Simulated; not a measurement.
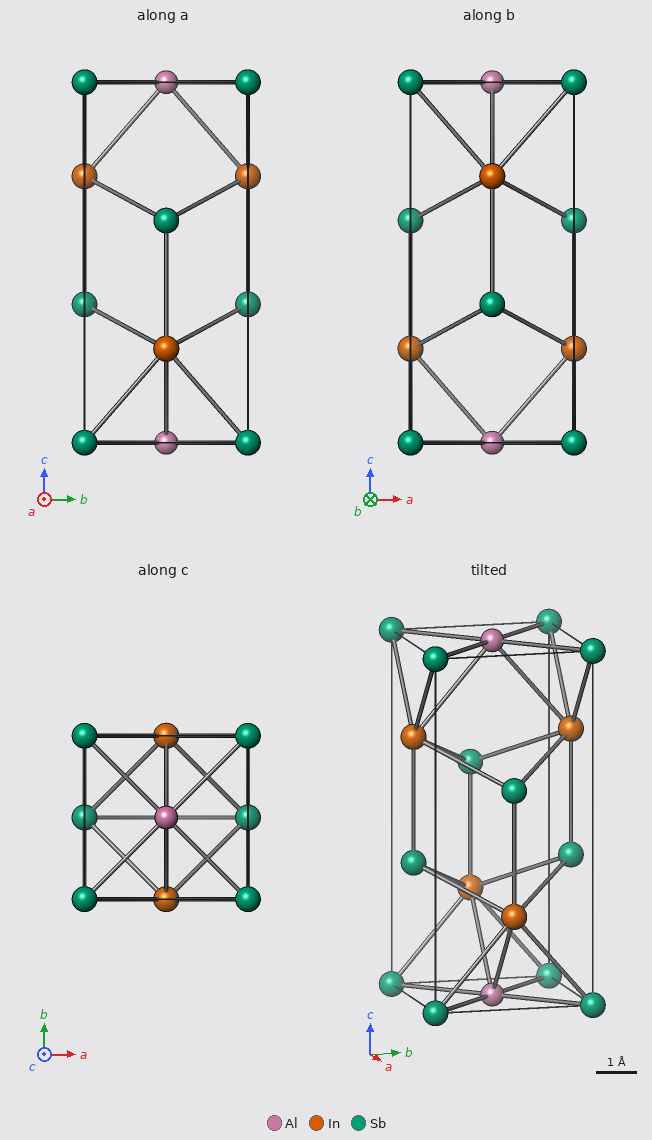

Ball-and-stick representation of a periodic structure, projected along the a axis, along the b axis, along the c axis and slightly off an axis. The wireframe shows the conventional unit cell.

Lattice parameters: a = 4.1251 Å, b = 4.1251 Å, c = 9.1003 Å, α = 90.000°, β = 90.000°, γ = 90.000°.

Transcribe the picture into a CIF in P1 with every atom of the cell, with free fractional coordinates to two decimals.

Answer.
```cif
data_structure
_symmetry_space_group_name_H-M 'P 1'
_symmetry_Int_Tables_number 1
_cell_length_a 4.1251
_cell_length_b 4.1251
_cell_length_c 9.1003
_cell_angle_alpha 90.000
_cell_angle_beta 90.000
_cell_angle_gamma 90.000
_cell_volume 154.85
loop_
_atom_site_label
_atom_site_type_symbol
_atom_site_fract_x
_atom_site_fract_y
_atom_site_fract_z
_atom_site_occupancy
Al1 Al 0.50 0.50 0.00 1
In1 In 0.50 0.00 0.74 1
In2 In 0.00 0.50 0.26 1
Sb1 Sb 0.50 0.00 0.38 1
Sb2 Sb 0.00 0.50 0.62 1
Sb3 Sb 0.00 0.00 0.00 1
```

Its origin is a structure type filled with these elements by a generator (whether the compound takes this form wasn't checked). Earlier steps of the study, as a rule a relaxation of our own, may have changed the cell and positions, so they can lie some per cent off the listed ones. It was set up as input for a calculation with the program.

Time and hardware: the PBE cell relaxation behind this (6 atoms in its input) was stopped at its time limit after 21 min of wall time on one thread of Intel Xeon at 2.5 GHz (Skylake/Cascade Lake), with a peak memory of 0.63 GiB. The command was `dft run input.yaml --threads 1 --pin off --max-ram 2560MiB --backend cpu --events-out ev --progress --plain --runs-dir out`. The host was shared with other jobs. The program was a development build.
